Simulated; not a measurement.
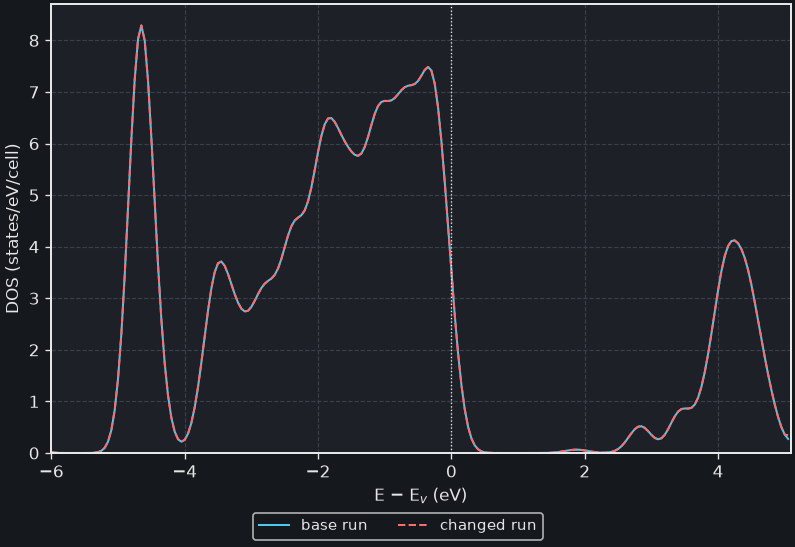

Densities of states of two runs on CdHBrO, space group P6_3mc (No. 186), 8 atoms in the cell, each from its own valence-band top, built from the levels of each run's k mesh with Gaussians 0.4 eV wide, which blur the band edges.

Base run: DFT with PBE, PAW plane waves, no spin polarisation, 6×6×2 k mesh, 420 eV cutoff, Methfessel-Paxton smearing of 0.18 eV.

The second run changes scf.n_extra_bands from the default to 4.

What does the change do to the electronic structure?

Answer. Almost nothing at this scale: the two curves lie nearly on top of each other. Both runs have a gap of 1.88 eV on their mesh. The free energy is unchanged within 0.1 meV an atom.

On the base run: The structure was built from a prototype or by substitution, so it need not be a known phase. The atoms aren't at rest in this cell (largest force 3.5 eV/Å), so the relaxed material can differ.

Of two timed runs behind this (inputs of 8 atoms), the shorter took 3.5 s of wall time and the longer 3.8 s, on one thread of Intel Xeon 6975P-C (Granite Rapids). The hosts were shared, so the times are rough. The program was a development build.
